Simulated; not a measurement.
MnSi

Input file:

```
crystal:
  lattice:
    - [4.4721054255, 0.0, 0.0]
    - [0.0, 4.4721054255, 0.0]
    - [0.0, 0.0, 4.4721054255]
  atoms:
    - { symbol: Mn, position: [0.1364060419, 0.1364060419, 0.1364060419], spin: 1.09 }
    - { symbol: Mn, position: [0.8635939581, 0.6364060419, 0.3635939581], spin: 1.09 }
    - { symbol: Mn, position: [0.3635939581, 0.8635939581, 0.6364060419], spin: 1.09 }
    - { symbol: Mn, position: [0.6364060419, 0.3635939581, 0.8635939581], spin: 1.09 }
    - { symbol: Si, position: [0.8451840549, 0.8451840549, 0.8451840549] }
    - { symbol: Si, position: [0.1548159451, 0.3451840549, 0.6548159451] }
    - { symbol: Si, position: [0.6548159451, 0.1548159451, 0.3451840549] }
    - { symbol: Si, position: [0.3451840549, 0.6548159451, 0.1548159451] }
basis:
  ecutwfc: 420
kpoints:
  mp_grid: { grid: [8, 8, 8] }
hamiltonian:
  xc: pbe
scf:
  occupations: { method: gaussian, width: 0.1 }
output:
  forces: true
  stress: true
  eigenvalues: true
  populations: true
  write_density: true
  write_potential: true
  elf: true
  volumetric_format: npy
magnetization:
  spin_polarized: true
relax:
  adjacent_minimum: "off"
  f_tol: 0.01
  max_steps: 30
```

Run with:

```sh
dft run input.yaml --threads 1 --pin off --max-ram 2560MiB --backend cpu --events-out ev --progress --plain --runs-dir out
```

Below, planes, directions and counts refer to the conventional cell (a = 4.47 Å, b = 4.47 Å, c = 4.47 Å, α = 90.00°, β = 90.00°, γ = 90.00°).

Space group P2₁3; a generated structure, not necessarily the stable one; changed on purpose from its base cell (volume × 0.97, shape and atoms relaxed); computed pressure about 7 GPa in this cell; spin-polarised.

Computed with DFT PBE, scalar-relativistic, plane waves, PAW.

Core electrons are frozen (PAW), and the valence fields are smoothed inside the atomic spheres.

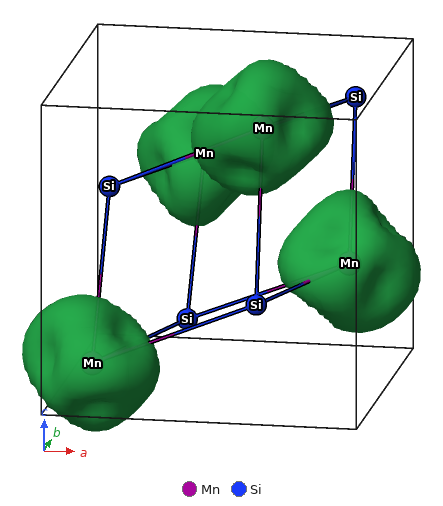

Figure 1. Isosurface of the spin density (up minus down) at +0.06 e/Å³ (green), seen slightly off an axis. Sticks mark near contacts.

**Describe the spin distribution.**

The spin density sits on Mn: +0.9 μB (×4) in one cell of 8 atoms: parallel moments (a ferromagnetic arrangement) in this solution. The cell of the calculation (8 atoms) carries 3.8 μB of net spin moment.

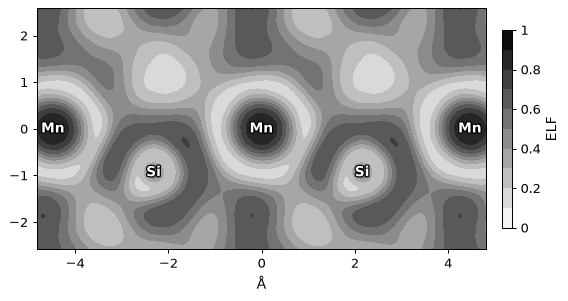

Figure 2. Electron localisation function on the (010) plane of the conventional cell.

**Read the bonding off the picture.**

The section cuts through Mn and Si sites.
Atoms just off the plane (Si, 0.9 Å away) can leave unmarked features too.
Mn–Si (2.35 Å): the ELF peaks at about 0.70 in the valence shell of Si, 0.9 Å from its nucleus, and is about 0.45 at the midpoint.
Mn–Si (2.49 Å): the ELF peaks at about 0.70 in the valence shell of Si, 0.9 Å from its nucleus, and is about 0.45 at the midpoint.
The features right at Mn lie inside the PAW spheres, where the map follows smoothed inner orbitals and isn't to be read closely.

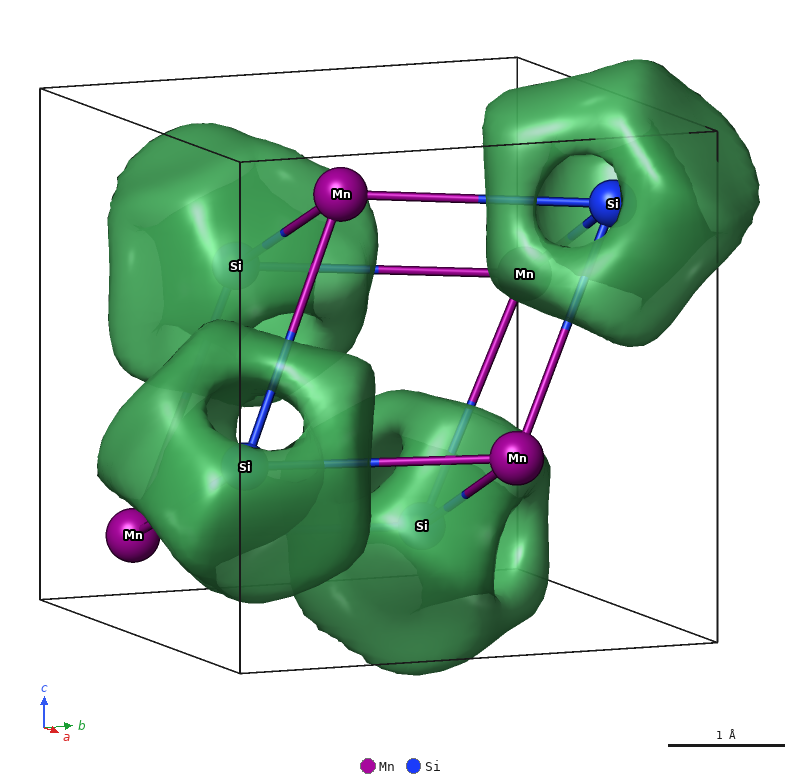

Figure 3. Isosurface of the electron localisation function at 0.55 (green), seen slightly off an axis. Only the valence region is drawn (cores and ρ < 0.01 e/Å³ removed). Sticks mark near contacts.

**Describe the localisation domains.**

At this value the surface marks out four regions wrapped around Si (the valence shell of each), counted in one cell of 8 atoms. Regions shared between cells count once. Profiles from the grid: Mn–Si (2.26 Å): the ELF peaks at about 0.65 in the valence shell of Si, 0.9 Å from its nucleus, and is about 0.45 at the midpoint.

**Does the calculation make it a metal, or give it a gap?**

It has no gap at the Fermi level at this level of theory.

Cost: the PBE relaxation behind this (8 atoms in its input) took 67 s of wall time on one thread of Intel Xeon 6975P-C (Granite Rapids), with a peak memory of 0.6 GiB. The host was shared, and the program was a development build.
